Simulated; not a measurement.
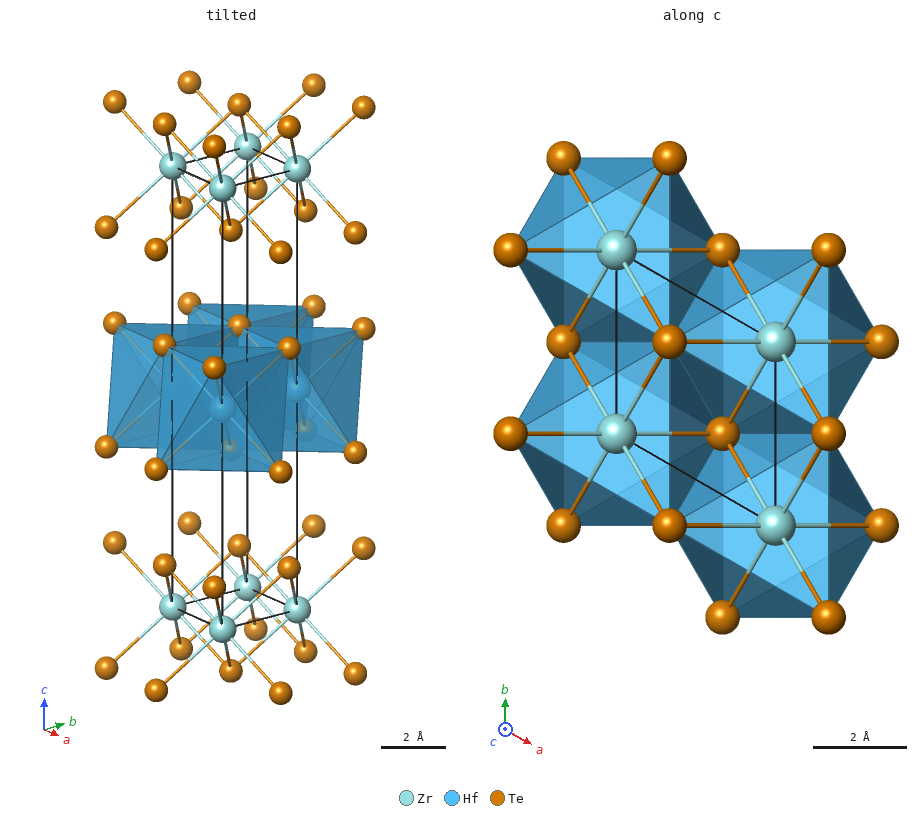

View slightly off an axis and along the c axis, drawn as a polyhedral model. Atoms at the boundary of the conventional unit cell (the box) are drawn once for each face, edge or corner they touch. Some neighbours outside the box are added. Cell: a = 3.97 Å, b = 3.97 Å, c = 14.25 Å, α = 90.00°, β = 90.00°, γ = 120.00°.

The cell started as a structure type filled with these elements by a generator (whether the compound takes this form wasn't checked). Earlier steps of the study, as a rule a relaxation of our own, may have changed the cell and positions, so they can lie some per cent off the listed ones. It went into a calculation with the program.

### Describe the arrangement of the atoms.

The material is HfZrTe₄. It takes space group P-3m1 (No. 164) on a primitive hexagonal lattice. Content of the cell: 1 Hf, 1 Zr, 4 Te (Z = 1). The polyhedra are HfTe6 octahedra; they share edges. The coordination shell of Zr holds six Te in an octahedral arrangement at about 2.9 Å. The coordination shell of Hf holds six Te in an octahedral arrangement at about 2.9 Å. Te takes two kinds of site: 2d with three Zr in a trigonal pyramidal arrangement at about 2.9 Å; 2d with three Hf in a trigonal pyramidal arrangement at about 2.9 Å. The bonds build ZrTe2 and HfTe2 layers parallel to (001).

Results below were computed with DFT r2SCAN, scalar-relativistic, plane waves, PAW; the settings were a cutoff energy of 500 eV, k-points on a 12×12×4 grid, Gaussian smearing of 0.1 eV, no spin polarisation.

### Metal or not?

A metal: bands cross the Fermi level.

### State the Bader charges by element.

Hf +1.83 e; Zr +1.77 e; Te -0.90 e.

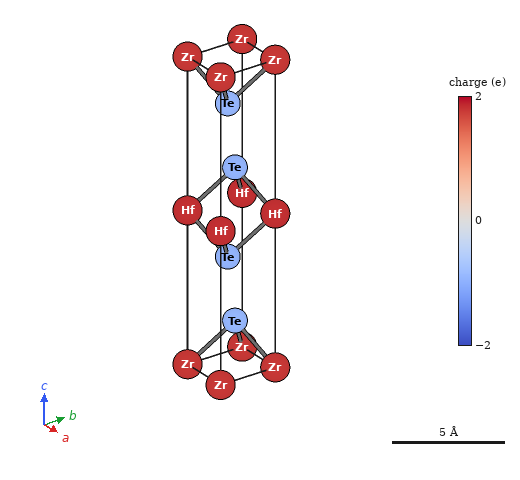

The atoms coloured by those charges. The run's cell of 6 atoms is drawn.

### Is the structure relaxed at this level of theory?

No. The largest force is 0.20 eV/Å, on Te. The pressure is -0.1 GPa, close to zero. The stress isn't hydrostatic: its largest component is 1.2 GPa in size.

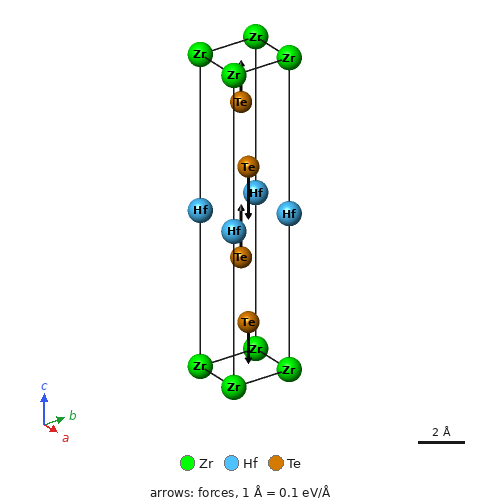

The forces as arrows. The run's cell of 6 atoms is drawn.

The r2SCAN single point behind this (6 atoms in its input) took 2.7 min of wall time on 4 threads of Arm Neoverse N1, with a peak memory of 1.9 GiB. The command was `dft run input.yaml --threads 4 --pin off --max-ram 8192MiB --backend cpu --events-out ev --progress --plain --runs-dir out`. The host was shared with other jobs. The program was a development build.
